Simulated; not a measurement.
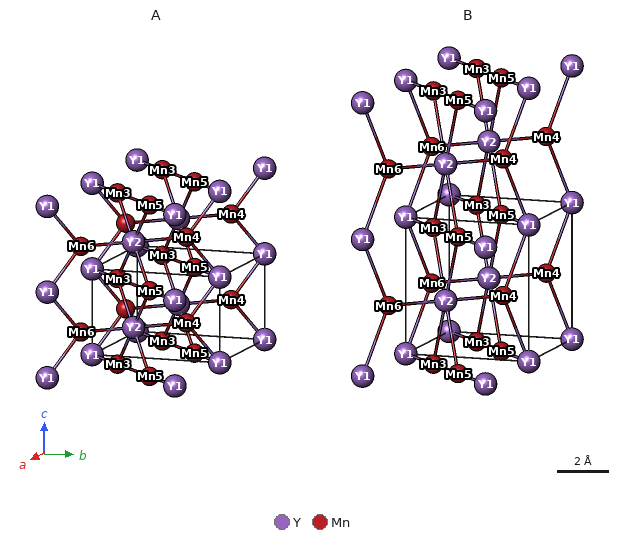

Two geometries of crystalline YMn₂ (built on the rutile_136 type) (coarse preliminary run), drawn at one scale. One is the start of a relaxation, the other its converged end. A ball-and-stick model of the cell of the calculation, repeated 2 × 1 × 2 with one cell outlined, seen slightly off an axis.

These are results of DFT PBE, scalar-relativistic, plane waves, PAW, not measurements. Settings: plane-wave cutoff 420 eV; k-point mesh 4 × 4 × 6; occupations gaussian; smearing width 0.1 eV; collinear spin; cell and atoms relaxed; force threshold 0.04 eV/Å; at most 70 steps.

Q: Which one is relaxed?

A: Structure B is the relaxed one. Case: rutile type (P4_2/mnm, No. 136). The energy falls by 1222 meV per atom in 16 accepted moves (19 points after the start). The largest force component goes from 0.82 to 0.024 eV/Å. Pressure: 30.60 GPa at the start and 0.12 GPa at the end. At 3 points the geometry stayed and the basis and grid were re-selected for the new cell (energy shift of 137 meV per atom at most each time). The largest moves relative to the cell, 0.29 Å, are those of Mn3, Mn4, Mn5 and Mn6. Mn4 goes along [−1 1 0]. Y stays in place. The volume changes by +48.1 %, with a = b 5.340 → 5.145 Å (−3.6 %), c 3.439 → 5.486 Å (+59.5 %). Near-neighbour distances that change, for instance: Y1–Y1 3.439 → 5.486 Å, Y1–Mn4 2.259 → 2.965 Å, Mn3–Mn5 2.930 → 2.252 Å, Y1–Mn3 2.311 → 2.512 Å. Bond angles that change, for instance: Mn4–Y1–Mn4 99.1° → 135.4°, Y2–Mn3–Y2 99.1° → 135.4°, Y1–Mn3–Y2 130.4° → 112.3°. The space group stays P4_2/mnm (No. 136). Cost: 9.4 min on 1 thread of Intel(R) Xeon(R) Platinum 8259CL CPU @ 2.50GHz (Skylake/Cascade Lake), with other jobs on the host, peak memory 0.64 GiB.
